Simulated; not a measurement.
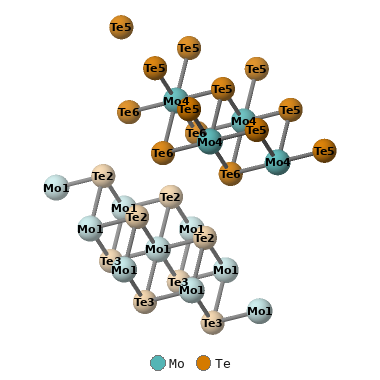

The system is a bilayer of two Te₂Mo sheets of the 1T type (6 atoms in the cell); the picture shows the structure at the first grid point; the lower layer is drawn fainter. The upper layer of a bilayer is slid over the lower one; relaxed at each slide: nothing; the origin of the map has Te6 above Te2; the distance between the facing planes is held at 3.73 Å. Places are given modulo a cell vector. The map is drawn in real space over the plane of the slide. Grid: 6 × 6 points; 10 points were computed and 26 follow by symmetry. Energies: meV/Å², counted from the lowest grid point. At a held distance the lowest stacking need not be the one that binds best once the distance relaxes. The calculation used DFT PBE+D3(BJ), scalar-relativistic, plane waves, PAW. Settings: cutoff 420 eV, k-mesh 12×12×1, gaussian smearing 0.1 eV, no spin polarisation.

Its coordinates:

```yaml
crystal:
  lattice:
    - [3.44443, 0.00000, 0.00000]
    - [-1.72221, 2.98296, 0.00000]
    - [0.00000, 0.00000, 25.01061]
  atoms:
    - { symbol: Mo, position: [0.00000, 0.00000, 0.25500] }
    - { symbol: Te, position: [0.33333, 0.66665, 0.33007] }
    - { symbol: Te, position: [0.66666, 0.33333, 0.17992] }
    - { symbol: Mo, position: [0.66667, 0.33333, 0.55428] }
    - { symbol: Te, position: [0.00001, 0.00001, 0.62936] }
    - { symbol: Te, position: [0.33333, 0.66665, 0.47921] }
```

Range: slide of the upper layer along the first cell vector from 0.000 to 0.833; slide of the upper layer along the second cell vector from 0.000 to 0.833.

What will the energy surface look like?

Answer. The lowest grid point is at (4/6, 2/6) of the cell vectors. The highest grid point, (0/6, 0/6) of the cell vectors, lies 10.5 meV/Å² above the lowest. On the interpolated surface the easiest way out of the lowest well to its copy in the next cell or period passes a barrier of about 3.6 meV/Å². Facing atoms of the upper layer at the lowest point: Te above Mo of a deeper plane, the Mo behind them above Te; at the highest: Te above Te, the Mo behind them above Te.

| second ↓, first → | 0/6 | 1/6 | 2/6 | 3/6 | 4/6 | 5/6 |
| --- | --- | --- | --- | --- | --- | --- |
| 5/6 | 8.5 | 6.2 | 3.9 | 3.9 | 6.2 | 8.5 |
| 4/6 | 4.6 | 3.9 | 3.6 | 3.9 | 4.6 | 4.9 |
| 3/6 | 2.7 | 3.9 | 3.9 | 2.7 | 1.5 | 1.5 |
| 2/6 | 4.6 | 6.2 | 4.6 | 1.5 | 0.0 | 1.5 |
| 1/6 | 8.5 | 8.5 | 4.9 | 1.5 | 1.5 | 4.9 |
| 0/6 | 10.5 | 8.5 | 4.6 | 2.7 | 4.6 | 8.5 |

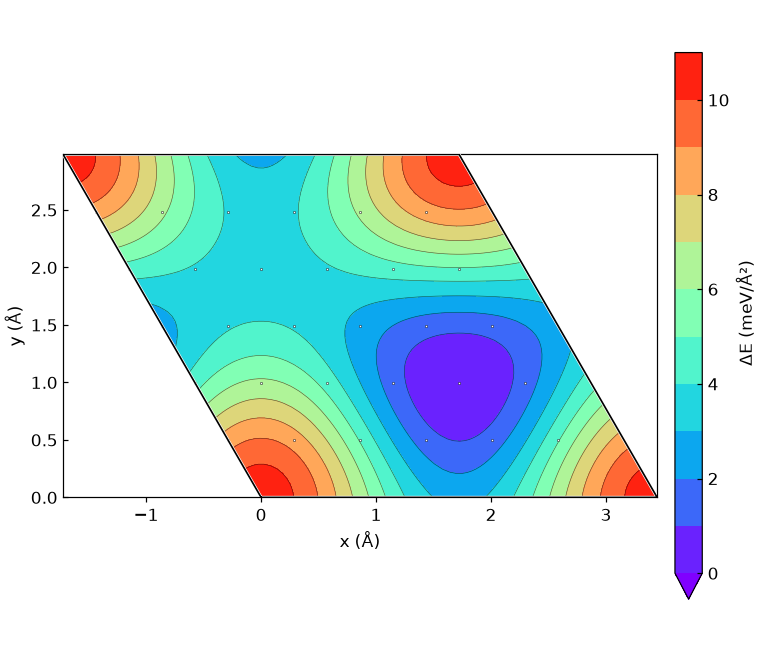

The picture shows filled contours, dots at the grid points, the outline of one cell of the plane. Between grid points the surface is interpolated.

The whole map (10 points run) took 5.2 min on 1 thread of Intel(R) Xeon(R) 6975P-C (Granite Rapids), with other jobs on the host.

PAW datasets: the set soft_1.
